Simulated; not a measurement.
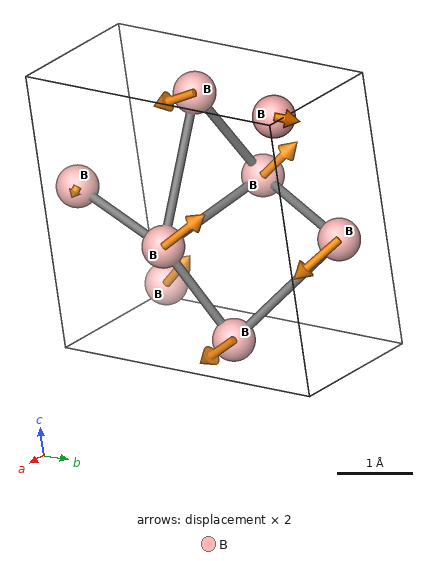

A relaxation of crystalline B (built on the iodine_64 type) (coarse preliminary run). The starting structure is drawn; orange arrows show the displacements (the part carried along by the change of the cell is left out), magnified 2 times.

A ball-and-stick model of the cell of the calculation, seen slightly off an axis.

Method: DFT PBE, scalar-relativistic, plane waves, PAW.

Input file:
```yaml
crystal:
  lattice:
    - [0.0057881999, -1.6893768724, -2.6621521436]
    - [-2.8947631819, 1.7547844014, -2.6970715599]
    - [2.8521703349, 1.7078098097, -2.6801084672]
  atoms:
    - { symbol: B, position: [0.3378939459, 0.9416863326, 0.4397616185] }
    - { symbol: B, position: [0.7739160554, 0.9272798843, 0.9753914678] }
    - { symbol: B, position: [0.8104790799, 0.3954457547, 0.4063571241] }
    - { symbol: B, position: [0.3954651255, 0.4464532734, 0.9028440011] }
    - { symbol: B, position: [0.7302995568, 0.6015377938, 0.0845927066] }
    - { symbol: B, position: [0.1228373381, 0.5679046974, 0.5665166424] }
    - { symbol: B, position: [0.089070986, 0.0790793412, 0.0729081081] }
    - { symbol: B, position: [0.7400379125, 0.0406129227, 0.5516283313] }
basis:
  ecutwfc: 420
kpoints:
  mp_grid: { grid: [8, 6, 6] }
hamiltonian:
  xc: pbe
scf:
  occupations: { method: gaussian, width: 0.1 }
output:
  forces: true
  stress: true
  eigenvalues: true
relax:
  adjacent_minimum: "off"
  f_tol: 0.015
  max_steps: 120
  cell: { stress_tol: 0.15 }
```

**Describe the change and its energy.**

B1 moves most relative to the cell: 0.42 Å along [3 −2 −2]. Cell: a 3.153 → 3.131 Å (−0.7 %), b 4.328 → 4.325 Å (−0.1 %), c 4.270 → 4.325 Å (+1.3 %), α 83.9° → 87.2°, γ 72.1° → 71.6°. Volume +0.1 %. Some distances before and after: B1–B3 2.173 → 2.759 Å, B1–B3 (another image) 2.366 → 1.799 Å, B2–B4 2.237 → 1.799 Å, B2–B4 (another image) 2.347 → 2.759 Å. Bond angles that change, for instance: B3–B4–B7 113.6° → 149.0°, B4–B6–B8 117.1° → 149.0°, B4–B7–B8 121.5° → 149.0°. The space group (tolerance 0.01 Å) goes from P1 (No. 1) to Cmcm (No. 63). The energy falls by 589 meV per atom in 8 accepted moves (11 points after the start). The largest force component goes from 6.3 to 0.0053 eV/Å. The pressure goes from 19.99 to 0.04 GPa. The line search rejected the trial step at point 4 of the run, counted from 0. The SCF was repeated twice at an unchanged geometry on a basis and grid sized afresh for the cell, which shifted the energy by 0.3 meV per atom at most.

Run time: the PBE cell relaxation behind this (8 atoms in its input) took 3.8 min (wall time) on one thread (processor not recorded). The program was a development build.
